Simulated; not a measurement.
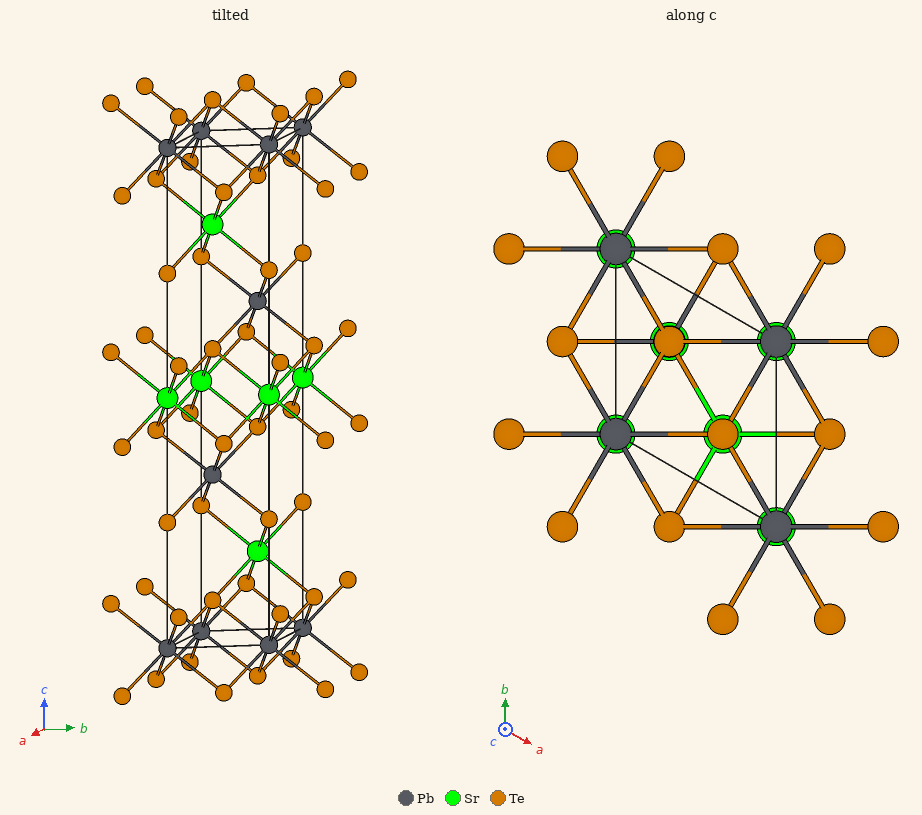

Structure drawing (ball-and-stick), viewed slightly off an axis and along the c axis. The conventional unit cell is outlined; an atom on or near a face, edge or corner is repeated at each equivalent position. Some atoms of the next cells are drawn as well.

SrTe₂Pb, α-NaFeO₂ type, space group R-3m (No. 166), a = 4.479 Å, b = 4.479 Å, c = 22.012 Å, α = 90.00°, β = 90.00°, γ = 120.00°. Starting structure: a structure type filled with these elements by a generator (whether the compound takes this form wasn't checked). The cell was then strained or its atoms displaced on purpose. The program was used for an electronic-structure calculation on it.

This one geometry was computed with an electronic-structure code (DFT, plane waves, PAW) at three levels of theory: HSE06, r2SCAN and PBE. It was relaxed with r2SCAN and then strained.

**How does the band gap change with the level of theory?**

PBE: a gap of 1.51 eV, direct; r2SCAN: a gap of 1.90 eV, direct; HSE06: a gap of 2.04 eV, direct.

**Collect the results in a table.**

| level | cutoff (eV) | k-mesh of the run's cell | gap (eV) | pressure (GPa) |
| --- | --- | --- | --- | --- |
| HSE06 | 420 | 4×4×4 | 2.04 | 6.5 |
| r2SCAN | 500 | 6×6×6 | 1.90 | 7.0 |
| PBE | 420 | 6×6×6 | 1.51 | 7.1 |

Gaps are taken on the k-mesh, the band path or extra points of each run.

Wall-clock times with 4 atoms in the input: PBE single point, 2.4 s; r2SCAN single point, 4.9 s; HSE06 single point, 73 s. They ran on 4 threads (processor not recorded). The times give a sense of scale, and aren't a controlled comparison. The program was a development build.
